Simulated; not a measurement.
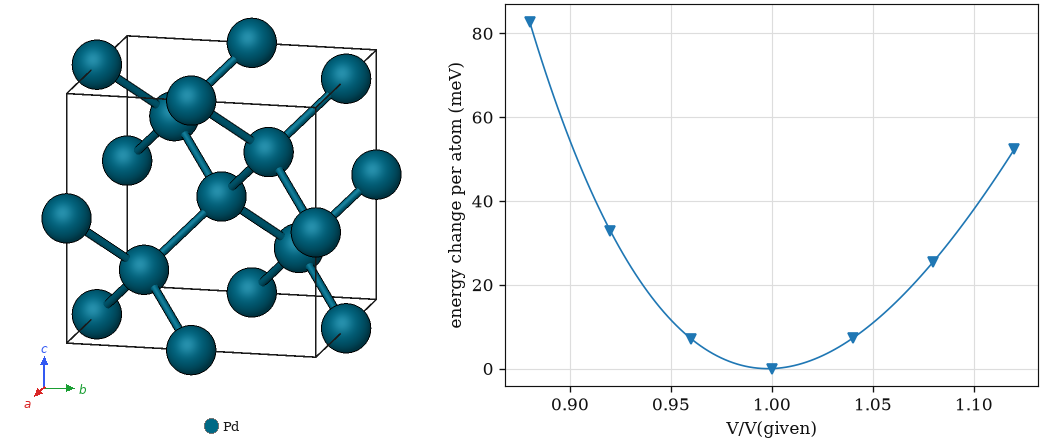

The figure shows the energy change per atom against V/V(given) for Pd, space group Fd-3m (No. 227). The conventional cell is drawn beside the plot.

Structure:
```cif
data_structure
_symmetry_space_group_name_H-M 'P 1'
_symmetry_Int_Tables_number 1
_cell_length_a 4.1959
_cell_length_b 4.1959
_cell_length_c 4.1959
_cell_angle_alpha 60.000
_cell_angle_beta 60.000
_cell_angle_gamma 60.000
_cell_volume 52.23
loop_
_atom_site_label
_atom_site_type_symbol
_atom_site_fract_x
_atom_site_fract_y
_atom_site_fract_z
_atom_site_occupancy
Pd1 Pd 0.12500 0.12500 0.12500 1
Pd2 Pd 0.87500 0.87500 0.87500 1
```

Computed with an electronic-structure code: plane-wave DFT, scalar-relativistic PAW made under PBE with cores redone for the functional, no dispersion; the given relaxed cell is scaled uniformly, energy at zero smearing counts from the unscaled cell, pressure at the given Fermi-Dirac smearing is positive in compression. Level: BLYP, no spin polarisation.

- wave cutoff: 420 eV
- smearing width: 0.1 eV
- k mesh: 10×10×10

V(given) is 26.12 Å³/atom.

From this curve and the settings, what does the calculation give for the pressure at the same points?

The pressure falls from 9.97 GPa at V/V(given) 0.88 to −4.59 GPa at 1.12, and changes sign near 1.00.

| V/V(given) | pressure (GPa) |
| --- | --- |
| 0.88 | 9.97 |
| 0.92 | 5.78 |
| 0.96 | 2.52 |
| 1.00 | 0.00 |
| 1.04 | −1.94 |
| 1.08 | −3.44 |
| 1.12 | −4.59 |

Run times: 7 timed runs behind this (BLYP equation of state; inputs of 2 atoms) needed 1.4 to 1.8 s of wall time each (median 1.4 s), on 2 threads of Intel Xeon 6975P-C (Granite Rapids). The hosts were shared with other jobs. The program was a development build.
